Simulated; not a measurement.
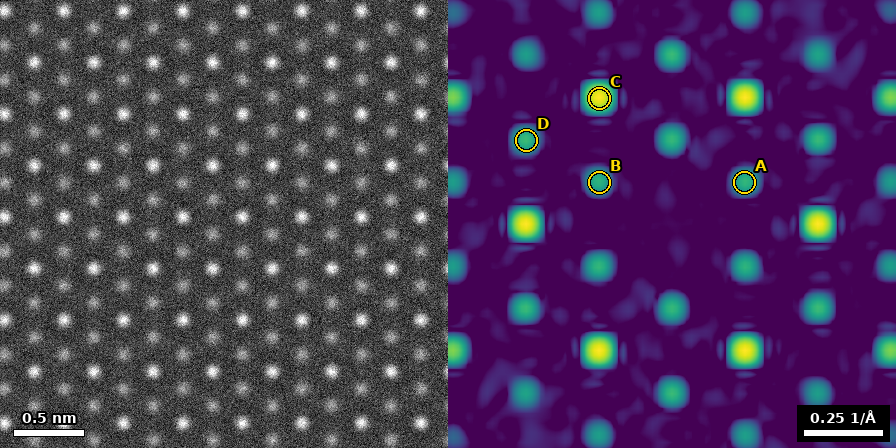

Phase-contrast TEM-like image of LaCu₂ (P6/mmm, No. 191) along [001]. Simulated in the weak-phase-object approximation with neutral-atom potentials: 200 kV, Cs = −13 µm, defocus +69 Å (negative is underfocus), defocus spread 12 Å, aperture 1.27 1/Å. Shot noise was added. Structure: coordinates from a relaxation with the program, DFT PBEsol, scalar-relativistic, plane waves, PAW.

The right panel is the modulus of the image's Fourier transform on a logarithmic scale.

a = 4.250 Å, b = 4.250 Å, c = 3.809 Å, α = 90.00°, β = 90.00°, γ = 120.00°

Question: Index the marked spots and give their plane spacings (the zone axis points at the viewer; indices equivalent by symmetry, or all signs reversed, are as good).

Answer: A: (010), d = 3.68 Å; B: (-1 0 0), d = 3.68 Å; C: (-2 1 0), d = 2.13 Å; D: (-2 0 0), d = 1.84 Å. A and B enclose 120°, and every spot obeys the zone law hu + kv + lw = 0 for [001].

Cost: the PBEsol elastic-constant run behind this (3 atoms in its input) took 1.8 min of wall time on 4 threads (processor not recorded). The program was a development build.
